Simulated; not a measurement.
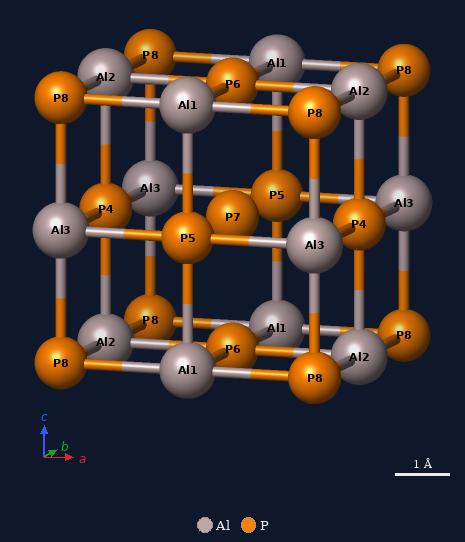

Figure 1. The starting structure (ball-and-stick view of the cell of the calculation, seen slightly off an axis; atoms are numbered from 1 in the order of the input).

## Geometry relaxation of Al₃P₅

- system: Al₃P₅ (Pm-3m, 8 atoms in the cell)
- method: DFT PBE, scalar-relativistic, plane waves, PAW, no spin polarisation

The structure was made by a generator, so it may or may not be a known phase. Figures and captions count atoms from 1; the log counts them from 0 in places.

**Log**
```
Engine: dft, x86_64-unknown-linux-gnu
Pseudopotentials: kind: paw
Pseudopotential: Al, paw, valence charge 3, recommended cutoff 420 eV (normal), Al.paw
Pseudopotential: P, paw, valence charge 5, recommended cutoff 420 eV (normal), P.paw
Functional definition: PBE
  parameter kappa = 0.804
  parameter beta = 0.06672455060314922
  exchange = pbe_x(kappa = kappa, mu = beta*pi^2/3)
  correlation = pbe_c(beta = beta)
Crystal: 8 atoms, lattice volume = 128.684 Å³
Basis set: ecut = 420 eV, 2517 PW (Γ), exchange–correlation on 72×72×72 points (8 copies of the dense FFT grid, shifted against one another)
Bands: 25, of which v1, the nominal top of the filled ones, is band 17 counted from 1 (16 counted from 0)
Symmetry: 48 space group operations
Space group: Pm-3m (ITA 221), of the structure as read, at distance tolerance 5.0e-5 Å
k-points: 35 of 512
Non-local potential: Al, projectors of the file, l = 0: 2, l = 1: 2, l = 2: 1
Non-local potential: P, projectors of the file, l = 0: 2, l = 1: 2, l = 2: 2
PAW form: soft (Blöchl's): semilocal exchange-correlation on the pseudo side does not see the compensation charge
PAW one-centre angular grid: Al, 110 points (default); XC on 64 Gauss nodes
PAW one-centre angular grid: P, 110 points (default); XC on 64 Gauss nodes
Initial density: superposition of atomic densities (neutral atoms: chi_scale 0, normalization atom), corrected by the library's trained network
Initial wavefunctions: pseudopotential atomic-orbital guess
Functional: x = pbe(κ = 0.804, μ = 0.2195149727645171), c = pbe(β = 0.06672455060314922)
SCF iter   1: F=—  HF=-5392.513413 eV  |F-HF|=—  |Δ(HF+E_count)|=         —  Δρ=3.14e-3  dr2=2.81e-2  ethr=1.77e-3  ⟨swp⟩=9.7  Hψ=6091  notcnv=0  defer=3
preconditioner: auto → Kerker (q_TF=auto, 2.185 Å⁻¹)  [metal: Δε(μ)=0.038 eV  Ē_g=8.548 eV  σ=0.100 eV  W_gap=0.20  n_scr=26 (ndim 8)  ℏωp=19.1 eV  f_vac=0.000  D(μ)=3.32/eV (n_scr^D=26)]
SCF iter   2: F=—  HF=-5392.509967 eV  |F-HF|=—  |Δ(HF+E_count)|=   3.45e-3  Δρ=1.34e-3  dr2=3.34e-3  ethr=8.27e-5  ⟨swp⟩=1.3  Hψ=1205  notcnv=0  defer=7
SCF iter   3: F=—  HF=-5392.509770 eV  |F-HF|=—  |Δ(HF+E_count)|=   1.97e-4  Δρ=4.53e-4  dr2=2.62e-4  ethr=9.82e-6  ⟨swp⟩=2.3  Hψ=1237  notcnv=0  defer=7
SCF iter   4: F=—  HF=-5392.509791 eV  |F-HF|=—  |Δ(HF+E_count)|=   2.09e-5  Δρ=6.45e-5  dr2=5.97e-6  ethr=7.71e-7  ⟨swp⟩=2.1  Hψ=1378  notcnv=0  defer=7
SCF iter   5: F=—  HF=-5392.510260 eV  |F-HF|=—  |Δ(HF+E_count)|=   4.70e-4  Δρ=1.27e-5  dr2=2.05e-7  ethr=1.75e-8  ⟨swp⟩=2.3  Hψ=1323  notcnv=0  defer=7
SCF iter   6: F=-5392.510260 eV  HF=-5392.510260 eV  |F-HF|=2.77e-9  |Δ(HF+E_count)|=   8.86e-9  Δρ=2.29e-6  dr2=7.56e-9  ethr=2.94e-10  ⟨swp⟩=14.2  Hψ=6575  notcnv=0
SCF 1 converged in 6 iterations: F = -5392.510260 eV  dr2 = 7.56e-9
  greatest PAW one-centre occupation: 0.818 electrons in one spin orbital (limit 2), on the P atom at site 6 (counted from 0), in its partial waves of l = 0
relax step   1: F+E_penalty+E_count = -5392.51026040 eV  Δ(F+E_penalty+E_count) = +0.000e0 eV  max|allowed force component| = 1.890e-29 eV/Å  Δτ_max = 0.0000 Å  P = -0.087 GPa  Ω = 128.684 Å³  (6 SCF iters, dr2 threshold 1.00e-7 eV, accepted)
Crystal: 8 atoms, lattice volume = 128.592 Å³
Initial density: handed on by an earlier stage of this run
Initial wavefunctions: those handed on with the density
iter 1 solved again at ethr=1.18e-8 eV; its pass at ethr=3.10e-3 eV (dr2=4.01e-6 eV) is discarded
SCF iter   1: F=—  HF=-5392.509842 eV  |F-HF|=—  |Δ(HF+E_count)|=         —  Δρ=3.73e-5  dr2=4.12e-6  ethr=1.18e-8  ⟨swp⟩=2.1  Hψ=4979  notcnv=0
preconditioner: auto → Kerker (q_TF=auto, 2.186 Å⁻¹)  [metal: Δε(μ)=0.052 eV  Ē_g=8.548 eV  σ=0.100 eV  W_gap=0.28  n_scr=26 (ndim 8)  ℏωp=19.1 eV  f_vac=0.000  D(μ)=3.40/eV (n_scr^D=26)]
SCF iter   2: F=—  HF=-5392.510307 eV  |F-HF|=—  |Δ(HF+E_count)|=   4.65e-4  Δρ=1.99e-5  dr2=7.86e-7  ethr=1.18e-8  ⟨swp⟩=2.2  Hψ=1304  notcnv=0
SCF iter   3: F=—  HF=-5392.510307 eV  |F-HF|=—  |Δ(HF+E_count)|=   1.31e-7  Δρ=6.09e-6  dr2=5.22e-8  ethr=2.31e-9  ⟨swp⟩=2.1  Hψ=1423  notcnv=0
SCF iter   4: F=-5392.510307 eV  HF=-5392.510307 eV  |F-HF|=9.49e-10  |Δ(HF+E_count)|=   1.00e-8  Δρ=1.26e-6  dr2=2.44e-9  ethr=5.60e-11  ⟨swp⟩=9.2  Hψ=5232  notcnv=0
SCF 2 converged in 4 iterations: F = -5392.510307 eV  dr2 = 2.44e-9
relax step   2: F+E_penalty+E_count = -5392.51030707 eV  Δ(F+E_penalty+E_count) = -4.667e-5 eV  max|allowed force component| = 3.386e-30 eV/Å  Δτ_max = 0.0000 Å  P = -0.013 GPa  Ω = 128.592 Å³  energy of the carried Pulay correction = +1.788e-5 eV  (4 SCF iters, dr2 threshold 1.91e-8 eV, accepted)
Initial wavefunctions: pseudopotential atomic-orbital guess (no wavefunctions were taken with the density)
iter 1 solved again at ethr=2.86e-7 eV; its pass at ethr=3.10e-3 eV (dr2=9.71e-5 eV) is discarded
SCF iter   1: F=—  HF=-5392.509796 eV  |F-HF|=—  |Δ(HF+E_count)|=         —  Δρ=3.26e-6  dr2=9.04e-9  ethr=2.86e-7  ⟨swp⟩=3.0  Hψ=8128  notcnv=0
eigensolver tolerance schedule: the retry pair's looser diagonalisation over-reported the residual by 10737.07 of it (diagonalisation noise at 91.42 of the residual, at the tolerance the schedule requests for it); recorded, not acted on — ethr = c·dr2/N_el stays at c = 1.0e-1
SCF iter   2: F=—  HF=-5392.510264 eV  |F-HF|=—  |Δ(HF+E_count)|=   4.67e-4  Δρ=1.64e-6  dr2=2.87e-9  ethr=2.66e-11  ⟨swp⟩=3.2  Hψ=2033  notcnv=0
SCF iter   3: F=—  HF=-5392.510264 eV  |F-HF|=—  |Δ(HF+E_count)|=  4.09e-10  Δρ=1.17e-6  dr2=1.42e-9  ethr=8.45e-12  ⟨swp⟩=1.1  Hψ=877  notcnv=0
SCF iter   4: F=—  HF=-5392.510264 eV  |F-HF|=—  |Δ(HF+E_count)|=  8.66e-10  Δρ=4.02e-7  dr2=2.09e-10  ethr=4.19e-12  ⟨swp⟩=2.0  Hψ=1466  notcnv=0
SCF iter   5: F=-5392.510264 eV  HF=-5392.510264 eV  |F-HF|=7.28e-12  |Δ(HF+E_count)|=  2.91e-11  Δρ=2.82e-7  dr2=7.36e-11  ethr=1.00e-12  ⟨swp⟩=8.8  Hψ=4618  notcnv=0
SCF 3 converged in 5 iterations: F = -5392.510264 eV  dr2 = 7.36e-11
relax step   3: F+E_penalty+E_count = -5392.51026377 eV  Δ(F+E_penalty+E_count) = +4.329e-5 eV  max|allowed force component| = 1.290e-30 eV/Å  Δτ_max = 0.0000 Å  P = -0.013 GPa  Ω = 128.592 Å³  stress off target by 1.33e-2 GPa  SCF on the basis re-selected at this cell (its energy is not comparable with the rows above)  (5 SCF iters)
```

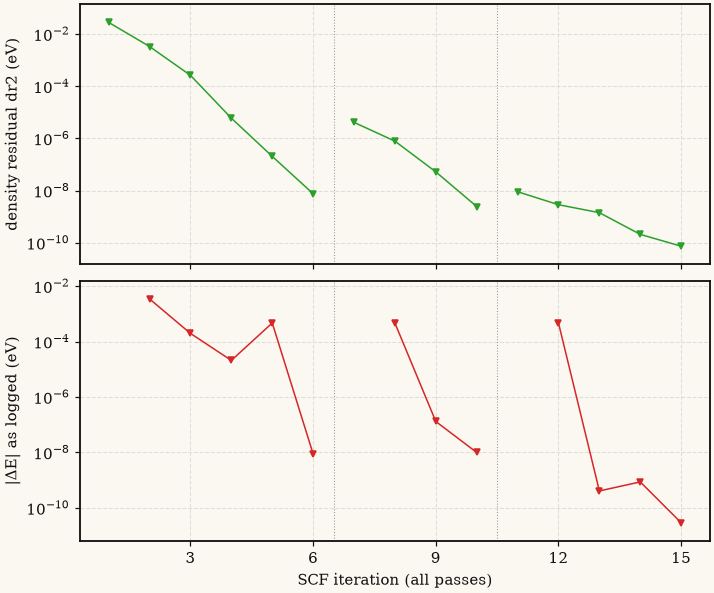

Figure 2. Convergence of the self-consistent field: density residual dr2 and size of the energy change against the SCF iteration. The dotted lines part the SCF passes of the relaxation: geometry steps, rejected trials and re-solves on a re-selected basis. The passes take 6, 4 and 5 iterations.

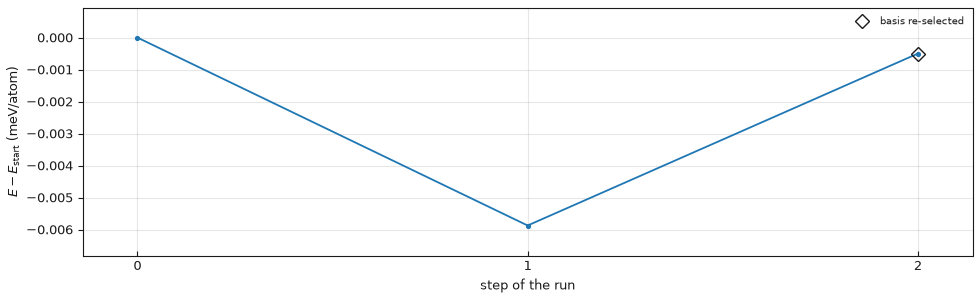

Figure 3. Progress of the relaxation, step by step (the first geometry is step 0 here and step 1 in the log). The atoms keep their places relative to the cell (all moves are under 0.005 Å). Cell: a = b = c 5.049 → 5.047 Å (0.0 %). Volume −0.1 %. The space group stays Pm-3m (No. 221). After 1 geometry step the energy has fallen by next to nothing (0.0 meV per atom). All forces vanish by symmetry, so only the cell relaxes. The pressure goes from −0.09 to −0.01 GPa. A last SCF at the same geometry on a re-selected plane-wave basis shifts the energy by +0.0 meV per atom.

```
basis re-selected at this cell: Δ(F+E_penalty+E_count) = +4.329e-5 eV, ΔP = -0.000 GPa vs the last step (what re-selecting the basis moved, of the pressure what is left beyond the Pulay correction that the steps carried, after the strain that the cell walked since its last selection, with what the two solves' SCF thresholds leave and, on support functions, any second-order correction that the steps lacked; it is no measure of the basis error at this ecutwfc). This SCF's stress stands 1.33e-2 GPa from its target on what of the cell is left free (relax.cell.stress_tol is 5.00e-2 GPa) and its largest allowed force component is 1.29e-30 eV/Å (relax.f_tol is 1.00e-2 eV/Å): within both
SCF converged after 5 iterations
Free energy (F): -5392.510264 eV
Harris-Foulkes:  -5392.510264 eV  (|F-HF|=7.28e-12)
Internal energy: -5392.493250 eV  (E = F + TS)
E sigma→0 (E₀):  -5392.501757 eV
Entropy (-TS):   -0.017013 eV (-2.127 meV/atom)
Fermi energy:    8.582146 eV
--- Per-component energies (eV) ---
  E_band       = 105.022296
  E_kinetic    = 423.632634
  E_local      = -196.772177  (includes V_loc(G=0)·N_el)
  E_nonlocal   = 198.514433
  E_hartree    = 60.996770
  E_xc         = -429.053089
  E_vxc        = -394.293132  (∫ρ·V_xc dr)
  E_paw        = -4248.086389  (= ΣΔE_a)
  E_vpaw       = -48.053081  (= ΣTr[D̂ρ^β])
  E_aug_tail   = 0.000010  (compensation charges beyond the density's cutoff)
  E_ewald      = -1201.725441
  E_smearing   = -0.017013  (= −TS)
  E_closure    = 0.000000  (closes the sum)
  Σ components = -5392.510264   (vs F -5392.510264, Δ=0.00e0)
--- Forces (eV/Å), atoms counted from 1 ---
  atom   1  Al    -0.00000000     0.00000000     0.00000000
  atom   2  Al    -0.00000000    -0.00000000     0.00000000
  atom   3  Al     0.00000000    -0.00000000     0.00000000
  atom   4  P      0.00000000    -0.00000000     0.00000000
  atom   5  P     -0.00000000     0.00000000    -0.00000000
  atom   6  P     -0.00000000     0.00000000     0.00000000
  atom   7  P     -0.00000000     0.00000000     0.00000000
  atom   8  P      0.00000000    -0.00000000     0.00000000
  max |Σ_I F_I| component: 2.30e-30 eV/Å
--- Stress (GPa, compression-positive) ---
       -0.013315       0.000000       0.000000
        0.000000      -0.013315       0.000000
        0.000000       0.000000      -0.013315
  P = ⅓ Tr σ = -0.0133 GPa (-0.133 kbar)
--- Band table (eV; the first three rows and the last of 35) ---
  k-point 0: bands = ["-5.5269", "-1.9926", "-1.3034", "-1.3034", "1.8672", "1.8672", "1.8672", "1.9921", "4.9623", "4.9623", "4.9623", "5.7844", "5.7844", "5.7844", "6.9996", "6.9996", "8.4206", "8.4206", "8.4206", "10.4985", "10.4985", "10.4985", "11.4056", "14.1123", "14.1123"]
  k-point 1: bands = ["-5.4531", "-2.1056", "-1.4686", "-1.2737", "1.6521", "1.9372", "1.9372", "2.4203", "4.8511", "4.8511", "5.1056", "5.1733", "5.7089", "5.7089", "7.3747", "7.7979", "8.0167", "8.2173", "8.2173", "10.5808", "10.9276", "10.9276", "11.9149", "13.6172", "13.8283"]
  k-point 2: bands = ["-5.2400", "-2.6383", "-1.4487", "-1.1984", "1.1246", "2.1401", "2.1401", "3.3937", "4.4060", "4.4343", "4.4343", "5.5462", "5.7497", "5.7497", "7.2075", "7.7395", "7.7395", "8.3790", "9.1297", "10.8256", "11.5930", "12.0203", "12.0203", "13.0638", "13.1821"]
  k-point 34: bands = ["-2.9573", "-2.3308", "-2.3308", "-2.3308", "-1.9682", "1.0339", "1.0339", "1.0339", "7.8567", "7.8567", "8.0116", "8.0116", "8.0116", "8.0994", "8.0994", "8.0994", "8.2775", "8.2775", "8.2775", "10.0106", "11.7917", "11.7917", "11.7917", "11.8162", "11.8162"]
--- Relaxed structure (2 steps of the walk, 2 accepted, 1 SCFs on fresh bases) ---
  F+E_penalty+E_count = -5392.51026377 eV   max|allowed force component| = 1.290e-30 eV/Å   (the final SCF, on the basis selected at the relaxed cell)
  cell:  # Å, volume = 128.5923 Å³
    - [5.047446276402224, -3.851859888774472e-34, 0.0]
    - [-3.851859888774472e-34, 5.047446276402224, 0.0]
    - [0.0, 0.0, 5.047446276402224]
  atoms:
    - { symbol: Al, position: [0.5, -5.960535655330461e-36, 9.934226092217435e-38] }
    - { symbol: Al, position: [-7.649354091007432e-36, 0.5, 2.4835565230543593e-36] }
    - { symbol: Al, position: [5.861193394408288e-36, 3.973690436886972e-37, 0.5] }
    - { symbol: P, position: [2.652438366622056e-35, 0.5, 0.5] }
    - { symbol: P, position: [0.5, -9.934226092217433e-36, 0.5] }
    - { symbol: P, position: [0.5, 0.5, -6.953958264552207e-37] }
    - { symbol: P, position: [0.5, 0.5, 0.5] }
    - { symbol: P, position: [-1.639147305215877e-35, 4.371059480575672e-36, 8.940803482995692e-37] }
```

**Trajectory as extended XYZ (Å, eV, eV/Å), 3 frames, from step=1 to step=3**
```
8
Lattice="5.0487 0.0000 0.0000 0.0000 5.0487 0.0000 0.0000 0.0000 5.0487" Properties=species:S:1:pos:R:3:forces:R:3 step=1 energy=-5392.51026 pressure_GPa=-0.09
Al    2.5243    0.0000    0.0000    0.0000   0.0000   0.0000
Al    0.0000    2.5243    0.0000    0.0000   0.0000   0.0000
Al    0.0000    0.0000    2.5243    0.0000   0.0000   0.0000
P     0.0000    2.5243    2.5243    0.0000   0.0000   0.0000
P     2.5243    0.0000    2.5243    0.0000   0.0000   0.0000
P     2.5243    2.5243    0.0000    0.0000   0.0000   0.0000
P     2.5243    2.5243    2.5243    0.0000   0.0000   0.0000
P     0.0000    0.0000    0.0000    0.0000   0.0000   0.0000
8
Lattice="5.0474 0.0000 0.0000 0.0000 5.0474 0.0000 0.0000 0.0000 5.0474" Properties=species:S:1:pos:R:3:forces:R:3 step=2 energy=-5392.51031 pressure_GPa=-0.01
Al    2.5237    0.0000    0.0000    0.0000   0.0000   0.0000
Al    0.0000    2.5237    0.0000    0.0000   0.0000   0.0000
Al    0.0000    0.0000    2.5237    0.0000   0.0000   0.0000
P     0.0000    2.5237    2.5237    0.0000   0.0000   0.0000
P     2.5237    0.0000    2.5237    0.0000   0.0000   0.0000
P     2.5237    2.5237    0.0000    0.0000   0.0000   0.0000
P     2.5237    2.5237    2.5237    0.0000   0.0000   0.0000
P     0.0000    0.0000    0.0000    0.0000   0.0000   0.0000
8
Lattice="5.0474 0.0000 0.0000 0.0000 5.0474 0.0000 0.0000 0.0000 5.0474" Properties=species:S:1:pos:R:3:forces:R:3 step=3 energy=-5392.51026 pressure_GPa=-0.01
Al    2.5237    0.0000    0.0000    0.0000   0.0000   0.0000
Al    0.0000    2.5237    0.0000    0.0000   0.0000   0.0000
Al    0.0000    0.0000    2.5237    0.0000   0.0000   0.0000
P     0.0000    2.5237    2.5237    0.0000   0.0000   0.0000
P     2.5237    0.0000    2.5237    0.0000   0.0000   0.0000
P     2.5237    2.5237    0.0000    0.0000   0.0000   0.0000
P     2.5237    2.5237    2.5237    0.0000   0.0000   0.0000
P     0.0000    0.0000    0.0000    0.0000   0.0000   0.0000
```

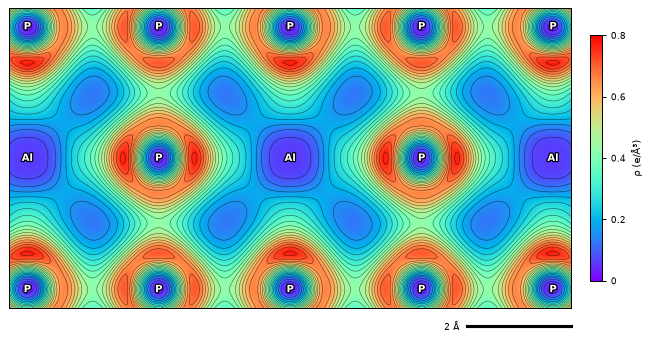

Figure 4. Valence electron density on the (001) plane of the conventional cell. Atoms in the plane: Al and P. Al–P (2.52 Å): the density is about 0.38 e/Å³ at the midpoint. Away from the nuclei the density in this plane falls to 0.13 e/Å³ at its lowest. The plotted fields are those of the smooth pseudo-waves, so they aren't physical inside the PAW spheres.

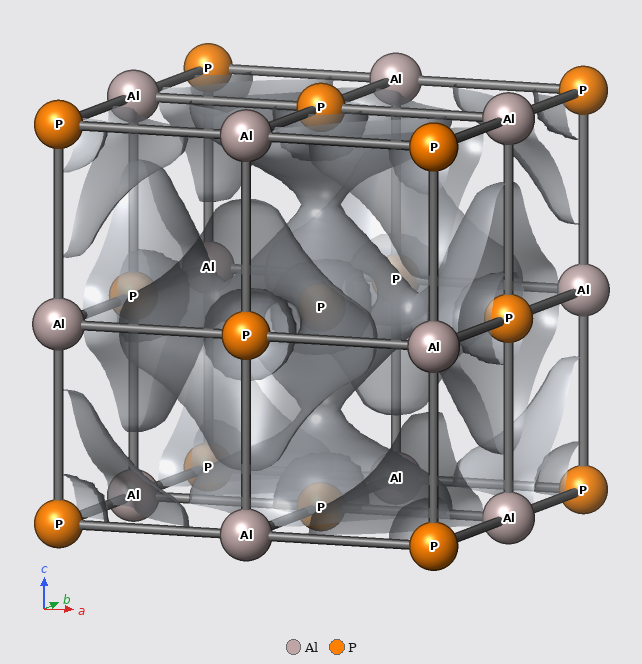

Figure 5. Isosurface of the electron localisation function at 0.65 (grey), seen slightly off an axis. Core shells and regions of very low density are left out. Sticks mark near contacts. The outline is the cell set on symmetry axes. Along the contacts the grid gives the following. Al–P (2.52 Å): the ELF peaks at about 0.90 between the atoms (a covalent bond).

The run was set up as follows.

**Input file**
```yaml
crystal:
  lattice:
    - [5.0486495042, 0.0, 0.0]
    - [0.0, 5.0486495042, 0.0]
    - [0.0, 0.0, 5.0486495042]
  atoms:
    - { symbol: Al, position: [0.5, 0.0, 0.0] }
    - { symbol: Al, position: [0.0, 0.5, 0.0] }
    - { symbol: Al, position: [0.0, 0.0, 0.5] }
    - { symbol: P, position: [0.0, 0.5, 0.5] }
    - { symbol: P, position: [0.5, 0.0, 0.5] }
    - { symbol: P, position: [0.5, 0.5, 0.0] }
    - { symbol: P, position: [0.5, 0.5, 0.5] }
    - { symbol: P, position: [0.0, 0.0, 0.0] }
basis:
  ecutwfc: 420
kpoints:
  mp_grid: { grid: [8, 8, 8] }
hamiltonian:
  xc: pbe
scf:
  occupations: { method: gaussian, width: 0.1 }
output:
  forces: true
  stress: true
  eigenvalues: true
  write_density: true
  write_potential: true
  elf: true
  volumetric_format: npy
relax:
  adjacent_minimum: "off"
  f_tol: 0.01
  max_steps: 80
  cell: { stress_tol: 0.05 }
```

Launched with:
```bash
dft run input.yaml --threads 1 --pin off --max-ram 2048MiB --backend cpu --events-out ev --progress --plain --runs-dir out
```

**Results in brief**

| quantity | value |
| --- | --- |
| outcome | converged |
| space group (tolerance 0.01 Å) | Pm-3m (221) |
| electrons treated | 34 |
| free energy | −5392.5103 eV |
| Fermi energy | 8.582 eV |
| gap on the k-point mesh | none (metallic) |
| pressure | −0.01 GPa |
| final volume | 128.59 Å³ |
| largest force (length of the vector) at the end | under 0.001 eV/Å |
| final cell | a = 5.047 Å, b = 5.047 Å, c = 5.047 Å, α = 90.00°, β = 90.00°, γ = 90.00° |
| hardware | 1 thread of Intel Xeon @ 2.50GHz (Skylake/Cascade Lake), 64 GiB of memory available, shared host |
| wall time | 23 s |
| peak memory | 0.47 GiB |
